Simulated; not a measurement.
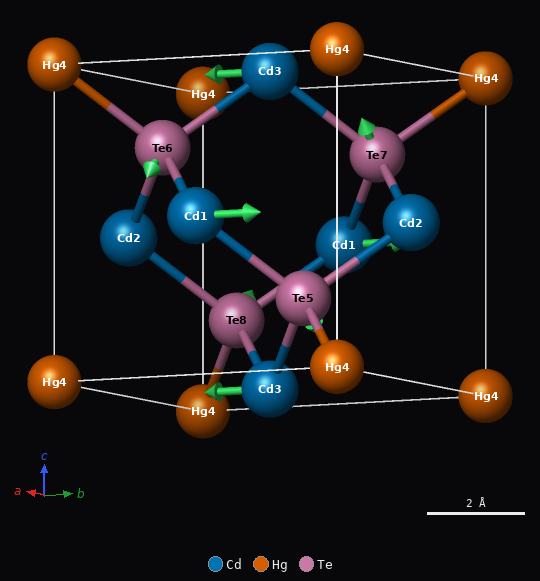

One vibrational mode of crystalline Cd3HgTe4 (a generated structure) at the zone centre. The green arrows are the displacements of the atoms (eigenvector over the root of the mass), of arbitrary overall length and sign. The picture is a ball-and-stick view of the cell of the calculation, seen from a free direction.

All numbers below come from DFT PBE, scalar-relativistic, plane waves, PAW. Set-up: plane-wave cutoff 420 eV; k-point mesh 6 × 6 × 6; occupations gaussian; smearing width 0.01 eV; no spin polarisation.

Frequencies are those without the non-analytic (LO–TO) term.

### What mode is this, and where does it lie in the spectrum?

This is the T₁ mode (triply degenerate; one member of the set is drawn) at 35 cm⁻¹, optical level 2 of 8, counted from below, silent by symmetry (neither infrared- nor Raman-active). The Hg atoms stay at rest; atoms of one kind move against one another, with no net shift of any sublattice; it mainly bends the Cd–Te, Hg–Te bonds; the kinetic energy is shared as Cd 63 %, Te 37 %.

The PBE phonon run behind this took 4.5 min of wall time on 4 threads of AMD EPYC 9R45 (Zen 5), with a peak memory of 5.7 GiB. Launch command: `dft run input.yaml --threads 4 --pin off --max-ram 8192MiB --backend cpu --events-out ev --progress --plain --runs-dir out`. The host was shared, so the time is rough. The program was a development build.
